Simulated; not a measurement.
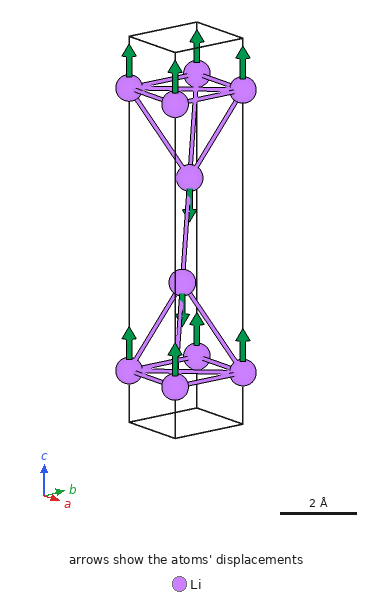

Lattice vibrations of crystalline Li (a generated structure), space group P-3m1 (No. 164), at the zone centre. The optical levels lie at 74i (×2), 84 (×2), 107 (×2), 234, 237, 317 cm⁻¹. One mode is drawn. Displacements are drawn as green arrows; their common scale and sign are arbitrary. A ball-and-stick model of the cell of the calculation, seen slightly off an axis.

Computed with an electronic-structure code, DFT PBE, scalar-relativistic, plane waves, PAW. Set-up: plane-wave cutoff 420 eV; k-point mesh 18 × 18 × 6; occupations fermi dirac; smearing width 0.15 eV; no spin polarisation.

The frequencies depend somewhat on the k-mesh and the smearing.

### To which level does it belong?

The level at 237 cm⁻¹. This is the A₂u mode, optical level 5 of 6, counted from below (1 lower level is imaginary, so the structure is unstable), infrared-active by symmetry. The Li (2c) sublattice moves against the Li (2d) sublattice, along c. In this calculation the crystal has no gap, so free carriers would screen its infrared response.

The PBE phonon run behind this took 4.8 min on one thread of Arm Neoverse N1, with a peak memory of 1.6 GiB. The command was `dft run input.yaml --threads 1 --pin off --max-ram 2560MiB --backend cpu --events-out ev --progress --plain --runs-dir out`. The host was shared, so the time is rough. The program was a development build.
